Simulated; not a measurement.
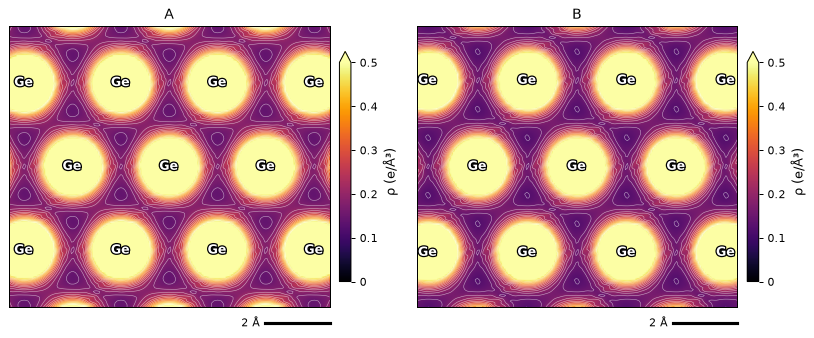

Ge. The valence electron density of two cells that differ in size, on the (010) plane of each (indices in the axes of the calculation cell), at one length scale and on one colour scale; one has 19.1 and the other 20.7 Å³ an atom.

All numbers below come from DFT, revPBE, plane waves (420 eV) with PAW, scalar-relativistic.

The larger cell:

```
Ge
1.0
     0.00000    2.18009    2.18009
     2.18009    0.00000    2.18009
     2.18009    2.18009    0.00000
Ge
1
Direct
  0.00000 0.00000 0.00000
```

The smaller cell: a = 3.002 Å, b = 3.002 Å, c = 3.002 Å, α = 60.00°, β = 60.00°, γ = 60.00°.

> Which panel shows the smaller cell, and what does the compression change?

Panel A is the smaller cell, by 8 % in volume. From the larger cell to the smaller, the shortest Ge–Ge contact goes from 3.08 to 3.00 Å, and the density at its midpoint from 0.17 to 0.19 e/Å³; the pressure goes from −1.9 to 2.9 GPa.

Time and hardware: of two timed runs behind this (revPBE equation of state), the shorter took 1.2 s of wall time and the longer 1.5 s, on 2 threads of Intel Xeon Platinum 8488C (Sapphire Rapids). The hosts were shared, so the times are rough. The program was a development build.
